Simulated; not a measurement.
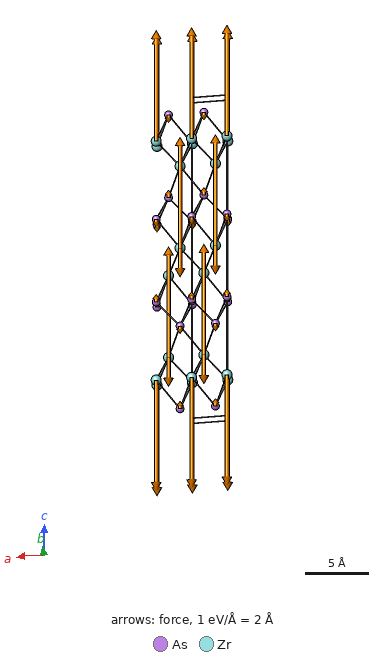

Starting geometry of solid ZrAs (a generated structure, set up in R-3m) with the computed forces as orange arrows. The picture is a ball-and-stick view of the conventional cell (3 times the calculation's cell), repeated 2 × 1 × 1 with one cell outlined, seen from a free direction. Lengths and directions refer to the drawn axes.

The start is a swapped structure.

Method: DFT, PAW plane waves, r2SCAN.

The input:
```yaml
crystal:
  lattice:
    - [1.647368, 2.853319, 0.0]
    - [-1.647368, 2.853319, 0.0]
    - [0.0, -1.902213, 8.586287]
  atoms:
    - { symbol: As, position: [0.3708, 0.3708, 0.1124] }
    - { symbol: As, position: [0.6292, 0.6292, 0.8876] }
    - { symbol: Zr, position: [0.1276, 0.1276, 0.3828] }
    - { symbol: Zr, position: [0.8724, 0.8724, 0.6172] }
  symmetry: { tolerance: 0.0003 }
kpoints:
  mp_grid: { grid: [7, 7, 7], shift: [0, 0, 0] }
magnetization:
  spin_polarized: false
scf:
  occupations: { method: gaussian, width: 0.0341 }
  lower_state_search: "off"
hamiltonian:
  pseudopotentials: { kind: paw }
  xc: r2scan
basis:
  ecutwfc: 500
  fft_grid_basis: typed
relax:
  max_steps: 80
  cell: { p_target: 0.0 }
output:
  forces: true
  stress: true
  eigenvalues: true
  bader: true
  populations: true
  elf: true
  write_potential: true
  volumetric_format: npy
  dos:
    e_range: [-12, 8]
    de: 0.05
    projected: { site_lists: { As: [As], Zr: [Zr] } }
  write_density: true
checkpoint:
  read: saved_state
```

Command:
```bash
dft run input.yaml --threads 2 --pin off --max-ram 3584MiB --backend cpu --events-out ev --progress --plain --runs-dir out
```

### Is this structure relaxed? If not, where do the atoms go?

It isn't relaxed: the largest force vector, on Zr atoms, is 4.48 eV/Å. The atoms end up moving mostly along the starting forces (cosine between the two patterns 1.00). The largest moves relative to the cell, 0.24 Å, are those of Zr3 and Zr4. Zr4 goes along +c. Largest moves by element: Zr 0.24 Å, As 0.04 Å. Cell: a = b 3.295 → 3.350 Å (+1.7 %), c 25.759 → 25.827 Å (+0.3 %). Volume +3.7 %. Near-neighbour distances that change, for instance: Zr3–Zr4 2.769 → 3.155 Å, As1–Zr3 3.001 → 2.821 Å, As1–As2 2.710 → 2.788 Å, Zr3–Zr3 3.295 → 3.350 Å. Among the angles between lasting bonds that change: Zr4–Zr3–Zr4 73.0° → 64.1°, As1–Zr3–As1 66.6° → 72.8°, Zr3–As1–Zr3 66.6° → 72.8°. The space group stays R-3m (No. 166). The energy falls by 1.085 eV per cell of the calculation in 5 accepted moves (7 points after the start). The largest force component goes from 4.5 to 0.0016 eV/Å. Pressure: 6.32 GPa at the start and −0.01 GPa at the end. The line search rejected the trial step at point 5 of the run, counted from 0. The SCF was repeated once at an unchanged geometry on a basis and grid sized afresh for the cell, which shifted the energy by 1.2 meV per cell of the calculation at most.

Run time: the run behind this (4 atoms in its input) took 76 s (wall time) on 2 threads of Arm Neoverse V2. The host was shared, so the time is rough. The program was a development build.
